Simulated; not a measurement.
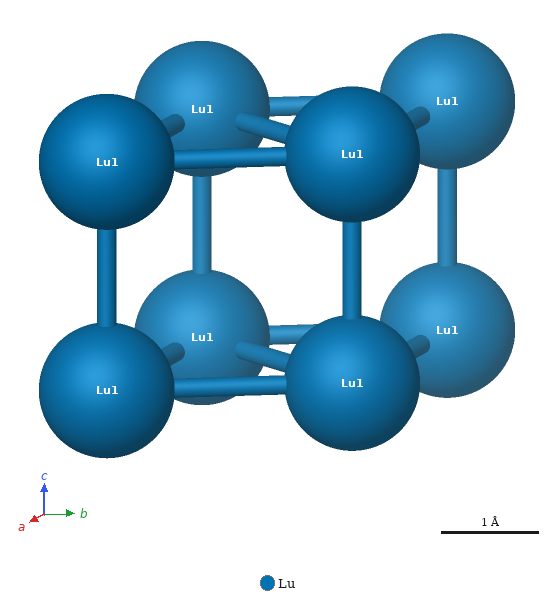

Fig. 1: The input geometry of run 1 (ball-and-stick view of the cell of the calculation, seen slightly off an axis; atoms are numbered from 1 in the order of the input). An atom can appear more than once, as a periodic image. Near neighbours in the periodic cell (some may lie outside the picture): Lu has 8 Lu at 2.44 to 2.57 Å.

## Two runs on Lu

System: Lu (P6/mmm, 1 atom in the cell).
Method of run 1: DFT, PBE, PAW with the program's default frozen-core files, scalar-relativistic, no spin polarisation.

Text and figures count atoms from 1; the logs count them from 0 in places.

### The input, run 1
```yaml
crystal:
  lattice:
    - [2.5700077813, 0.0, 0.0]
    - [-1.2850038906, 2.2256920265, 0.0]
    - [0.0, 0.0, 2.4395258854]
  atoms:
    - { symbol: Lu, position: [0.0, 0.0, 0.0] }
kpoints:
  mp_grid: { grid: [13, 13, 12] }
scf:
  occupations: { method: fermi_dirac, width: 0.08 }
hamiltonian:
  xc: pbe
  pseudopotentials: { kind: paw }
output:
  forces: true
  stress: true
  eigenvalues: true
  populations: true
```

Command:
```bash
dft run input.yaml --threads 1 --pin off --max-ram 2048MiB --backend cpu --events-out ev --progress --plain --runs-dir out
```

Hardware: 1 thread of Arm Neoverse V1, 24 GiB of memory available, shared host.

### Output, shortened to warnings, some set-up lines, iterations and results (run 1)
```
Basis set: ecut = 420 eV, 255 PW (Γ), exchange–correlation on 36×36×36 points (8 copies of the dense FFT grid, shifted against one another)
Symmetry: 24 space group operations
k-points: 147 of 2028
Initial density: superposition of atomic densities (neutral atoms: chi_scale 0, normalization atom), corrected by the library's trained network
[...]
SCF iter   1: F=—  HF=-14728.735386 eV  |F-HF|=—  |Δ(HF+E_count)|=         —  Δρ=2.02e-2  dr2=2.96e-2  ethr=1.77e-3  ⟨swp⟩=7.6  Hψ=18014  notcnv=0
SCF iter   2: F=—  HF=-14728.733352 eV  |F-HF|=—  |Δ(HF+E_count)|=   2.03e-3  Δρ=1.18e-2  dr2=9.96e-3  ethr=1.18e-4  ⟨swp⟩=2.6  Hψ=6410  notcnv=0  defer=2
SCF iter   3: F=—  HF=-14728.737448 eV  |F-HF|=—  |Δ(HF+E_count)|=   4.10e-3  Δρ=7.55e-3  dr2=5.27e-3  ethr=3.98e-5  ⟨swp⟩=3.3  Hψ=6536  notcnv=0  defer=2
SCF iter   4: F=—  HF=-14728.732596 eV  |F-HF|=—  |Δ(HF+E_count)|=   4.85e-3  Δρ=1.26e-3  dr2=6.88e-5  ethr=2.11e-5  ⟨swp⟩=3.5  Hψ=7445  notcnv=0  defer=4
SCF iter   5: F=—  HF=-14728.732686 eV  |F-HF|=—  |Δ(HF+E_count)|=   9.04e-5  Δρ=3.69e-4  dr2=1.36e-5  ethr=2.75e-7  ⟨swp⟩=3.4  Hψ=5648  notcnv=0  defer=4
SCF iter   6: F=—  HF=-14728.732664 eV  |F-HF|=—  |Δ(HF+E_count)|=   2.27e-5  Δρ=1.06e-4  dr2=1.39e-6  ethr=5.45e-8  ⟨swp⟩=3.4  Hψ=6023  notcnv=0  defer=4
SCF iter   7: F=-14728.732663 eV  HF=-14728.732663 eV  |F-HF|=1.14e-8  |Δ(HF+E_count)|=   4.30e-7  Δρ=1.90e-5  dr2=2.22e-8  ethr=4.00e-10  ⟨swp⟩=9.3  Hψ=20589  notcnv=0
SCF 1 converged in 7 iterations: F = -14728.732663 eV  dr2 = 2.22e-8
SCF converged after 7 iterations
Free energy (F): -14728.732663 eV
Harris-Foulkes:  -14728.732663 eV  (|F-HF|=1.14e-8)
Internal energy: -14728.707380 eV  (E = F + TS)
E sigma→0 (E₀):  -14728.720021 eV
Entropy (-TS):   -0.025283 eV (-25.283 meV/atom)
Fermi energy:    29.778089 eV
--- Per-component energies (eV) ---
  E_band       = 403.181373
  E_kinetic    = 447.946963
  E_local      = -4910.459756  (includes V_loc(G=0)·N_el)
  E_nonlocal   = 576.816781
  E_hartree    = 2109.536277
  E_xc         = -228.045017
  E_vxc        = -271.681276  (∫ρ·V_xc dr)
  E_paw        = -7378.410344  (= ΣΔE_a)
  E_vpaw       = 341.477767  (= ΣTr[D̂ρ^β])
  E_aug_tail   = 0.000033  (compensation charges beyond the density's cutoff)
  E_ewald      = -5346.092318
  E_smearing   = -0.025283  (= −TS)
  E_closure    = 0.000000  (closes the sum)
  Σ components = -14728.732663   (vs F -14728.732663, Δ=0.00e0)
--- Forces (eV/Å), atoms counted from 1 ---
  atom   1  Lu     0.00000000     0.00000000    -0.00000000
  max |Σ_I F_I| component: 3.29e-32 eV/Å
--- Stress (GPa, compression-positive) ---
      119.084916       0.000000       0.000000
        0.000000     119.084916      -0.000000
        0.000000      -0.000000     119.384315
  P = ⅓ Tr σ = 119.1847 GPa (1191.847 kbar)
--- Löwdin populations: 1 site ---
  site symbol       q [e]
     0     Lu     24.9706
  spilling = 0.001177 (of n_electrons = 25.000000)
```

The input of run 2 differs as follows (lines with − go, lines with + come):
```diff
-  pseudopotentials: { kind: paw }
+  pseudopotentials: { kind: all_electron, lapw: { basis_error: 0.001 } }
```

How does run 2 compare with run 1?

The total energies belong to different models, so their difference says nothing on which is more stable or more accurate. The pressure goes from 119.18 to 119.34 GPa. The SCF takes 8 iterations against 7. On the same kind of shared host run 2 took about 6.7 times as long. The two runs start from different initial densities, which also moves the count.

### Output, shortened to warnings, some set-up lines, iterations and results (run 2)
```
Basis set: ecut = 411.6156419901584 eV, 255 PW (Γ), exchange–correlation at level 2
Symmetry: 24 space group operations
k-points: 147 of 2028
Initial density: superposition of atomic densities (chi_scale 0.1, normalization cell)
[...]
SCF iter   1: F=—  HF=-396240.053487 eV  |F-HF|=—  |Δ(HF+E_count)|=         —  Δρ=3.38e-2  dr2=1.18e-1  ethr=2.74e-4  ⟨swp⟩=2.7  Hψ=24179  notcnv=0
SCF iter   2: F=—  HF=-396240.484751 eV  |F-HF|=—  |Δ(HF+E_count)|=   4.31e-1  Δρ=1.32e-2  dr2=1.47e-2  ethr=2.74e-4  ⟨swp⟩=3.0  Hψ=13298  notcnv=0
SCF iter   3: F=—  HF=-396239.398119 eV  |F-HF|=—  |Δ(HF+E_count)|=    1.09e0  Δρ=5.19e-3  dr2=3.03e-3  ethr=3.43e-5  ⟨swp⟩=3.0  Hψ=13166  notcnv=0
SCF iter   4: F=—  HF=-396239.363432 eV  |F-HF|=—  |Δ(HF+E_count)|=         —  Δρ=2.99e-3  dr2=7.71e-4  ethr=7.04e-6  ⟨swp⟩=3.0  Hψ=12256  notcnv=0
SCF iter   5: F=—  HF=-396239.360673 eV  |F-HF|=—  |Δ(HF+E_count)|=   2.76e-3  Δρ=6.69e-4  dr2=3.29e-5  ethr=7.63e-8  ⟨swp⟩=2.0  Hψ=19251  notcnv=0
SCF iter   6: F=—  HF=-396239.360705 eV  |F-HF|=—  |Δ(HF+E_count)|=   3.22e-5  Δρ=1.18e-4  dr2=1.03e-6  ethr=7.63e-8  ⟨swp⟩=2.2  Hψ=11343  notcnv=0
SCF iter   7: F=—  HF=-396239.360685 eV  |F-HF|=—  |Δ(HF+E_count)|=   2.03e-5  Δρ=3.26e-5  dr2=7.99e-8  ethr=2.39e-9  ⟨swp⟩=3.0  Hψ=12285  notcnv=0
SCF iter   8: F=-396239.360684 eV  HF=-396239.360684 eV  |F-HF|=1.26e-8  |Δ(HF+E_count)|=   1.24e-6  Δρ=2.63e-6  dr2=3.53e-10  ethr=1.86e-10  ⟨swp⟩=3.0  Hψ=12310  notcnv=0
SCF 1 converged in 8 iterations: F = -396239.360684 eV  dr2 = 3.53e-10
SCF converged after 8 iterations
Free energy (F): -396239.360684 eV
Harris-Foulkes:  -396239.360684 eV  (|F-HF|=1.26e-8)
Internal energy: -396239.335407 eV  (E = F + TS)
E sigma→0 (E₀):  -396239.348045 eV
Entropy (-TS):   -0.025277 eV (-25.277 meV/atom)
Fermi energy:    32.459122 eV
--- Per-component energies (eV) ---
  E_band       = -3887.570814
  E_kinetic    = 439536.868605
  E_xc         = -8216.542853
  E_electrostatic = -827559.661159  (all electrons and nuclei)
  E_smearing   = -0.025277  (= −TS)
  E_closure    = 0.000000  (closes the sum)
  E_atoms      = -396238.555643  (free atoms, spherical and without spin; not in F)
  Σ components = -396239.360684   (vs F -396239.360684, Δ=0.00e0)
  Basis errors (estimates in eV, not in F): energy 3.0e-4 per atom: plane waves 2.8e-4 (1.5e-4 summed), levels above the bands 3.3e-78, relativity 1.1e-7, radial functions 2.6e-5, core shells 6.0e-11; eigenvalues (radial functions only) 2.8e-7; not estimated: angular momenta, meshes, grids; target …
--- Forces (eV/Å), atoms counted from 1 ---
  atom   1  Lu    -0.00000000     0.00000000     0.00000000
  max |Σ_I F_I| component: 1.84e-30 eV/Å
--- Stress (GPa, compression-positive) ---
      119.230570       0.000000       0.000000
        0.000000     119.230570       0.000000
        0.000000       0.000000     119.556676
  P = ⅓ Tr σ = 119.3393 GPa (1193.393 kbar)
--- Löwdin populations: 1 site ---
  site symbol       q [e]
     0     Lu     70.9839
  spilling = 0.000227 (of n_electrons = 71.000000)
```

### The two runs side by side

| quantity | run 1 | run 2 |
| --- | --- | --- |
| outcome | converged | converged |
| free energy per atom (eV) | −14728.7327 | −396239.3607 |
| energy per atom, smearing taken to zero (eV) | −14728.7200 | −396239.3480 |
| pressure (GPa) | 119.18 | 119.34 |
| largest force (eV/Å) | 0.000 | 0.000 |
| SCF iterations | 7 | 8 |
| irreducible k-points | 147 | 147 |
| plane waves at Γ | 255 | 255 |
| wall time (shared host) | 4.3 s | 29 s |

For both runs: The cell is under a pressure of 119 GPa at this level, so it is not at its volume of zero pressure.
